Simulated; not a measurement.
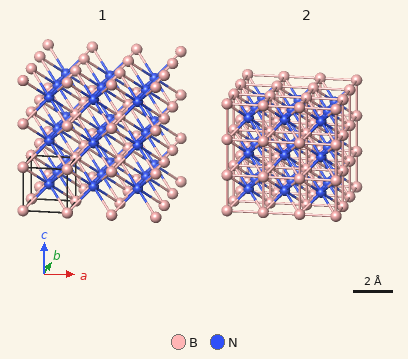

Two geometries of solid BN (built on the CsCl type), drawn at one scale. One is the start of a relaxation, the other its converged end. Style: ball-and-stick. Shown: the cell of the calculation, repeated 3 × 3 × 3 with one cell outlined, slightly off an axis.

These are results of DFT, PBE, plane waves, PAW, not measurements. Set-up: plane-wave cutoff 420 eV; k-point mesh 12 × 12 × 12; occupations fermi dirac; smearing width 0.02 eV; no spin polarisation; cell and atoms relaxed; force threshold 0.005 eV/Å.

Which of the two is the end point?

Structure 1 is the relaxed one. The atoms keep their places relative to the cell (all moves are under 0.005 Å). Cell: a = b = c 1.905 → 2.322 Å (+21.9 %). Volume +81.1 %. Near-neighbour distances that change, for instance: B–B 1.905 → 2.322 Å, N–N 1.905 → 2.322 Å, B–N 1.650 → 2.011 Å. The space group stays Pm-3m (No. 221). After 8 accepted moves (10 points after the start) the energy has fallen by 2499 meV per atom. All forces vanish by symmetry, so only the cell relaxes. The pressure goes from 464.03 to 0.02 GPa. At 2 points the geometry stayed and the basis and grid were re-selected for the new cell (energy shift of 164 meV per atom at most each time). The run took of the order of 13 core-seconds on a shared host.
